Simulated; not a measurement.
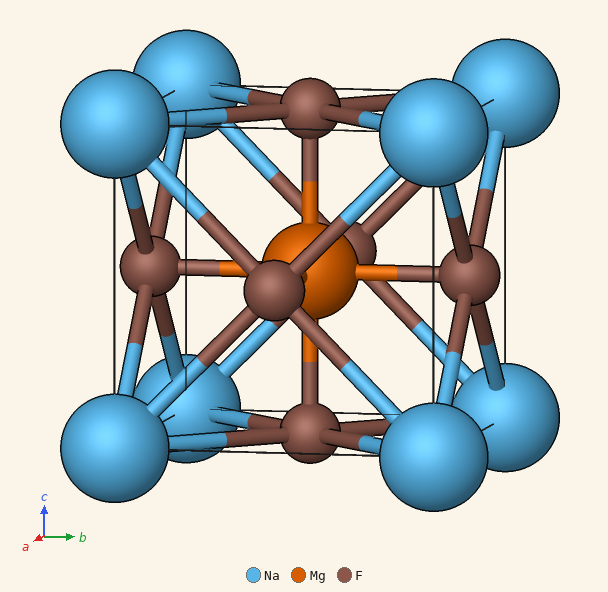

An orthographic ball-and-stick view of the structure, slightly off an axis. The edges of the conventional unit cell are marked.

NaMgF3, cubic perovskite, space group Pm-3m (No. 221), a = 3.887 Å, b = 3.887 Å, c = 3.887 Å, α = 90.00°, β = 90.00°, γ = 90.00°. Source of the structure: a structure type filled with these elements by a generator (whether the compound takes this form wasn't checked). Earlier steps of the study may have refined or changed the cell and positions. A calculation with the program used it as input.

This one geometry was computed with an electronic-structure code (DFT, plane waves, PAW) at three levels of theory: r2SCAN, HSE06 and PBE. It was relaxed beforehand with r2SCAN.

> Which level gives the highest pressure at this volume, and what does that say about its equilibrium volume?

Highest: PBE (4.0 GPa), which points to the largest equilibrium volume. Lowest, with the smallest volume: r2SCAN (0.0 GPa). Levels within 0.5 GPa of each other can't be told apart.

> How does the band gap change with the level of theory?

PBE: a gap of 6.17 eV, indirect; r2SCAN: a gap of 7.07 eV, indirect; HSE06: a gap of 8.35 eV, indirect.

> Collect the results in a table.

| level | cutoff (eV) | k-mesh of the run's cell | gap (eV) | pressure (GPa) |
| --- | --- | --- | --- | --- |
| r2SCAN | 500 | 6×6×6 | 7.07 | 0.0 |
| HSE06 | 420 | 4×4×4 | 8.35 | 1.2 |
| PBE | 420 | 6×6×6 | 6.17 | 4.0 |

Gaps are taken on the k-mesh or band path of each run.

Wall times with 5 atoms in the input: PBE single point, 1 s; r2SCAN single point, 2.4 s; HSE06 single point, 17 s. They ran on 2 threads (processor not recorded). This isn't a like-for-like benchmark. The program was a development build.
